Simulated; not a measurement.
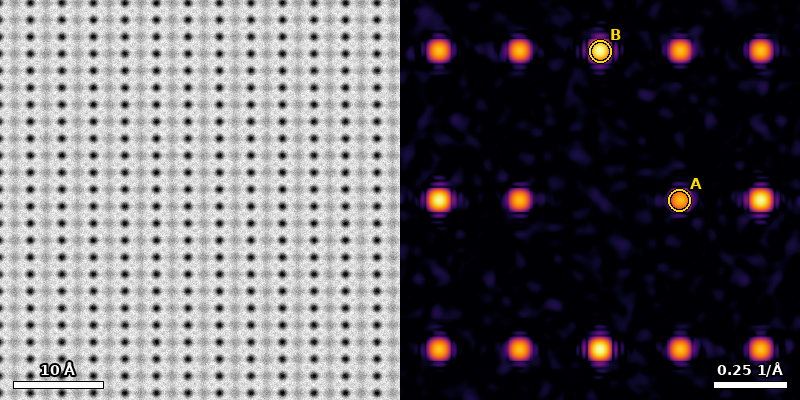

HRTEM-like image of ThS (P6_3/mmc, No. 194) along [210]. Simulated in the weak-phase-object approximation with neutral-atom potentials: 200 kV, Cs = 20 µm, defocus −85 Å (negative is underfocus), defocus spread 8 Å, aperture 1.14 1/Å. Shot noise was added. Structure: coordinates from a relaxation at fixed volume with DFT PBEsol, scalar-relativistic, plane waves, PAW; the starting structure was generated, so it need not be a known form of this composition.

The right panel is the modulus of the image's Fourier transform on a logarithmic scale.

a = 3.848 Å, b = 3.848 Å, c = 7.150 Å, α = 90.00°, β = 90.00°, γ = 120.00°

Question: Index the marked spots and give their plane spacings (the zone axis points at the viewer; indices equivalent by symmetry, or all signs reversed, are as good).

Answer: A: (002), d = 3.58 Å; B: (1 -2 0), d = 1.92 Å. A and B enclose 90°, and every spot obeys the zone law hu + kv + lw = 0 for [210].

The PBEsol fixed-volume relaxation behind this (4 atoms in its input) took 3.8 s on 4 threads (processor not recorded). The program was a development build.
